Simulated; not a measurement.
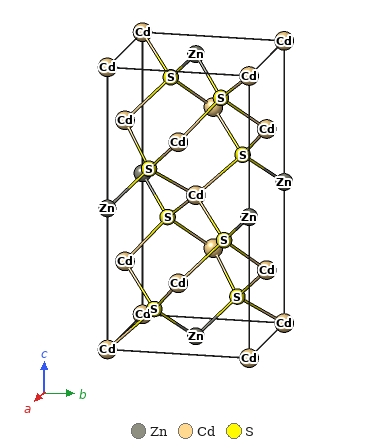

Shown here is a ball-and-stick view of the crystal, taken slightly off an axis. The conventional unit cell is outlined; an atom on or near a face, edge or corner is repeated at each equivalent position. Cell: a = 5.81 Å, b = 5.81 Å, c = 11.58 Å, α = 90.00°, β = 90.00°, γ = 90.00°.

Source of the structure: a structure type filled with these elements by a generator (whether the compound takes this form wasn't checked). Earlier steps of the study may have refined or changed the cell and positions. It went into a calculation with the program.

Q: Caption:

A: The material is ZnCd$_{3}$S$_{4}$. Its lattice is body-centred tetragonal, its space group I-42m (No. 121). There are 16 atoms in the cell: 2 Zn, 6 Cd, 8 S. Each Zn is bonded to four S in a tetrahedral arrangement at about 2.4 Å. About every Cd there are four S in a distorted tetrahedral arrangement at about 2.6 Å. Each S atom is coordinated by three Cd and one Zn in a distorted tetrahedral arrangement (about 2.6 Å to Cd, 2.4 Å to Zn). The bonds build a three-dimensional framework.

Theory: DFT PBE, scalar-relativistic, plane waves, PAW. Numerical settings: cutoff 420 eV, k-points about 0.19 Å⁻¹ apart, Gaussian smearing of 0.02 eV, no spin polarisation.

Q: Is the electronic structure metallic or gapped?

A: A semiconductor at this level, with a gap of 1.20 eV, direct.

Q: State the Bader charges by element.

A: Zn +0.89 e; Cd +0.85 e; S -0.86 e.

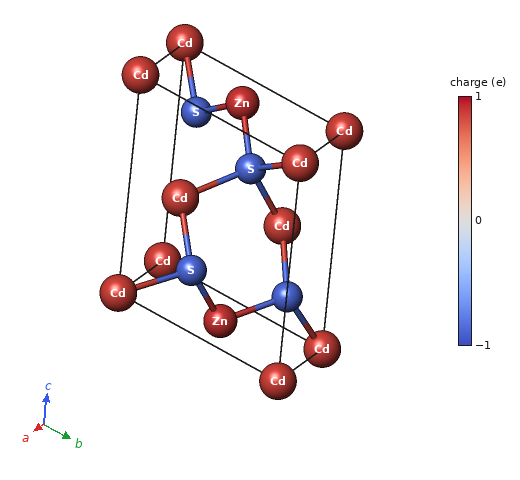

The atoms coloured by those charges. The run's cell of 8 atoms is drawn in a reduced setting, so axes and origin can differ from the first picture.

Q: Is this the optimised geometry for these settings?

A: Yes. The largest force is 0.01 eV/Å. The pressure is 0.0 GPa, close to zero.

Timing: the PBE single point behind this (8 atoms in its input) took 5.1 min (wall time) on one thread of Intel Xeon Platinum 8488C (Sapphire Rapids), with a peak memory of 1.4 GiB. Command: `dft run input.yaml --threads 1 --pin off --max-ram 2560MiB --backend cpu --events-out ev --progress --plain --runs-dir out`. The host was shared with other jobs. The program was a development build.
